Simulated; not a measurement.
PbO2

```cif
data_structure
_symmetry_space_group_name_H-M 'P 1'
_symmetry_Int_Tables_number 1
_cell_length_a 5.4234
_cell_length_b 5.4606
_cell_length_c 5.3842
_cell_angle_alpha 90.000
_cell_angle_beta 90.000
_cell_angle_gamma 90.000
_cell_volume 159.45
loop_
_atom_site_label
_atom_site_type_symbol
_atom_site_fract_x
_atom_site_fract_y
_atom_site_fract_z
_atom_site_occupancy
Pb1 Pb 0.00000 0.00000 0.00000 1
Pb2 Pb 0.50000 0.50000 0.00000 1
Pb3 Pb 0.00000 0.50000 0.50000 1
Pb4 Pb 0.50000 0.00000 0.50000 1
O1 O 0.25000 0.72004 0.25000 1
O2 O 0.75000 0.22004 0.25000 1
O3 O 0.25000 0.27996 0.75000 1
O4 O 0.75000 0.77996 0.75000 1
O5 O 0.25000 0.77996 0.75000 1
O6 O 0.75000 0.27996 0.75000 1
O7 O 0.25000 0.22004 0.25000 1
O8 O 0.75000 0.72004 0.25000 1
```

Space group Cmce; a structure generated by program, which may or may not match a known phase.

Level of theory: DFT PBE, scalar-relativistic, plane waves, PAW.

In a PAW calculation such maps are meaningful between the atoms, not at the nuclei.

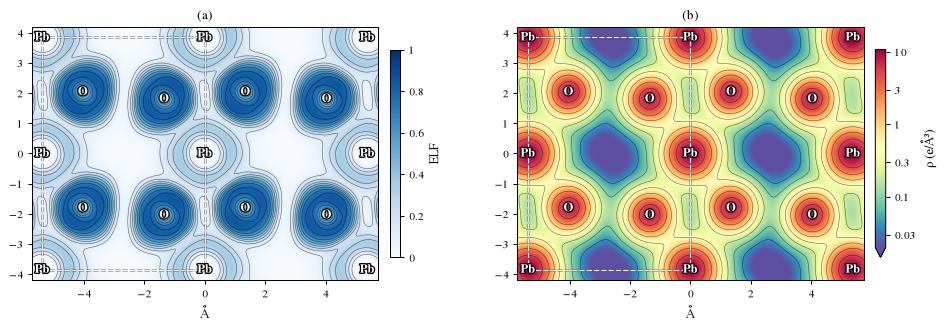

Figure 1. (a) electron localisation function; (b) valence pseudo-density on the (110) plane of the conventional cell.

Q: Interpret the plot.

A: The plane passes through Pb and O nuclei. Pb–O (2.26 Å): ρ at the midpoint is about 0.53 e/Å³; the ELF peaks at about 0.80 in the valence shell of O, 0.6 Å from its nucleus, and drops to about 0.20 between the two atoms. Pb–O (2.45 Å): the density is about 0.35 e/Å³ at the midpoint; the ELF is about 0.15 at the midpoint (no localised pair shows between them). Between the atoms the lowest density in this plane is 0.01 e/Å³.

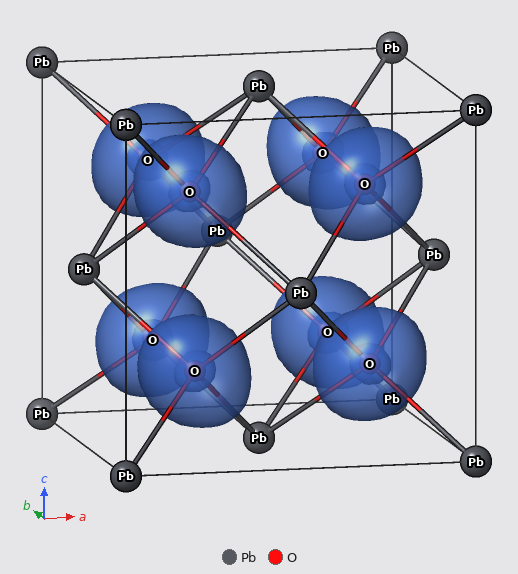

Figure 2. Isosurface of the electron localisation function at 0.65 (blue), seen slightly off an axis. Only the valence region is drawn (cores and ρ < 0.01 e/Å³ removed). Sticks mark near contacts.

Q: Describe the localisation domains.

A: The surface consists of eight regions wrapped around O (the valence shell of each), counted in one cell of 12 atoms. Regions shared between cells count once.

Q: Does the calculation make it a metal, or give it a gap?

A: It has no gap at the Fermi level at this level of theory.

Cost: the PBE cell relaxation behind this (6 atoms in its input) took 96 s (wall time) on one thread of Arm Neoverse V1, with a peak memory of 0.55 GiB. Command: `dft run input.yaml --threads 1 --pin off --max-ram 2560MiB --backend cpu --events-out ev --progress --plain --runs-dir out`. The host was shared, and the program was a development build.
